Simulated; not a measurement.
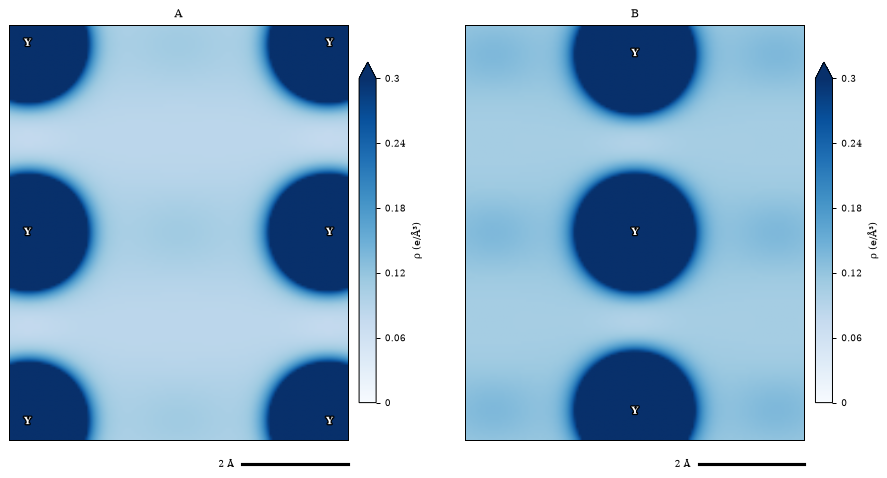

Y. The valence charge density (pseudo) of two cells that differ in size, on the (100) plane of each (indices in the axes of the calculation cell), at one length scale and on one colour scale: A has 33.7 Å³ an atom and B 28.6.

The calculation used an electronic-structure code, DFT, PBE, plane waves (420 eV) with PAW, scalar-relativistic.

The larger cell:

```
CELL_PARAMETERS angstrom
5.71521 0.00000 0.00000
-2.85760 4.94952 0.00000
0.00000 0.00000 3.57919
ATOMIC_POSITIONS crystal
Y 0.00000 0.00000 0.00000
Y 0.33333 0.66667 0.50000
Y 0.66667 0.33333 0.50000
```

The smaller cell: a = 5.406 Å, b = 5.406 Å, c = 3.385 Å, α = 90.00°, β = 90.00°, γ = 120.00°.

What changes from the larger cell to the smaller?

Answer. From the larger cell to the smaller, one Y–Y contact goes from 3.58 to 3.39 Å, and the density at its midpoint from 0.08 to 0.09 e/Å³; the pressure goes from −1.4 to 6 GPa.

Time and hardware: of two timed runs behind this (PBE equation of state; inputs of 3 atoms), the shorter took 12 s of wall time and the longer 15 s, on 2 threads of Arm Neoverse V1. The hosts were shared, and the program was a development build.
